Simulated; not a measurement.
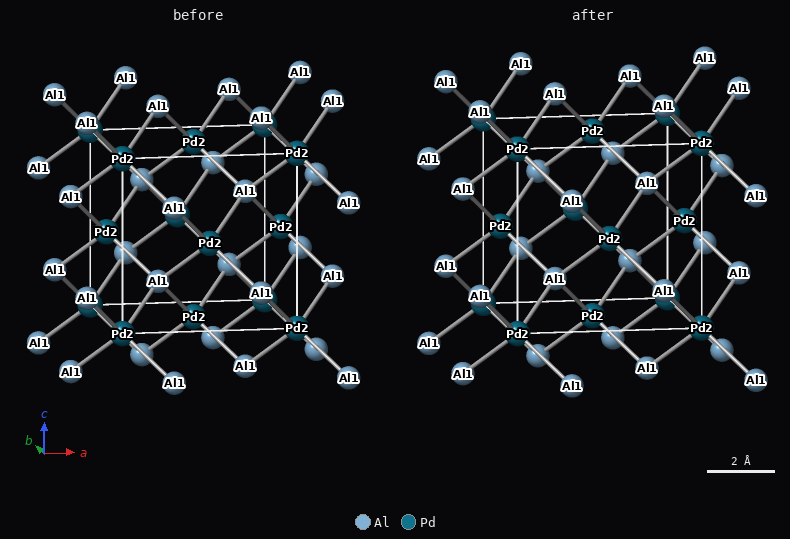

The structure of solid AlPd (a generated structure, set up in F-43m) (coarse preliminary run) before (left) and after (right) a relaxation, at one scale.

A ball-and-stick model of the conventional cell (4 times the calculation's cell), seen slightly off an axis. Lengths and directions refer to the drawn axes.

All numbers below come from DFT PBE, scalar-relativistic, plane waves, PAW.

The input:
```yaml
crystal:
  lattice:
    - [0.0, 2.65944249, 2.65944249]
    - [2.65944249, 0.0, 2.65944249]
    - [2.65944249, 2.65944249, 0.0]
  atoms:
    - { symbol: Al, position: [0.75, 0.75, 0.75] }
    - { symbol: Pd, position: [0.0, 0.0, 0.0] }
basis:
  ecutwfc: 420
kpoints:
  mp_grid: { grid: [6, 6, 6] }
hamiltonian:
  xc: pbe
scf:
  occupations: { method: gaussian, width: 0.1 }
  lower_state_search: "off"
output:
  forces: true
  stress: true
  eigenvalues: true
relax:
  adjacent_minimum: "off"
  f_tol: 0.04
  max_steps: 70
  cell: { stress_tol: 0.4 }
```

Run as
```bash
dft run input.yaml --threads 1 --pin off --max-ram 2560MiB --backend cpu --events-out ev --progress --plain --runs-dir out
```

Q: Summarise the run.

A: After 3 accepted moves (4 points after the start) the energy has fallen by 0.277 eV per cell of the calculation. All forces vanish by symmetry, so only the cell relaxes. The pressure goes from 15.63 to 0.08 GPa. The SCF was repeated once at an unchanged geometry on a basis and grid sized afresh for the cell, which shifted the energy by 3.2 meV per cell of the calculation at most. No atom moves by more than 0.005 Å relative to the cell. The volume changes by +17.4 %, with a = b = c 5.319 → 5.610 Å (+5.5 %). Some distances before and after: Al1–Pd2 2.303 → 2.429 Å. The space group stays F-43m (No. 216). The run took 4.7 s on 1 thread of Intel(R) Xeon(R) 6975P-C (Granite Rapids), on a shared host, peak memory 0.34 GiB.
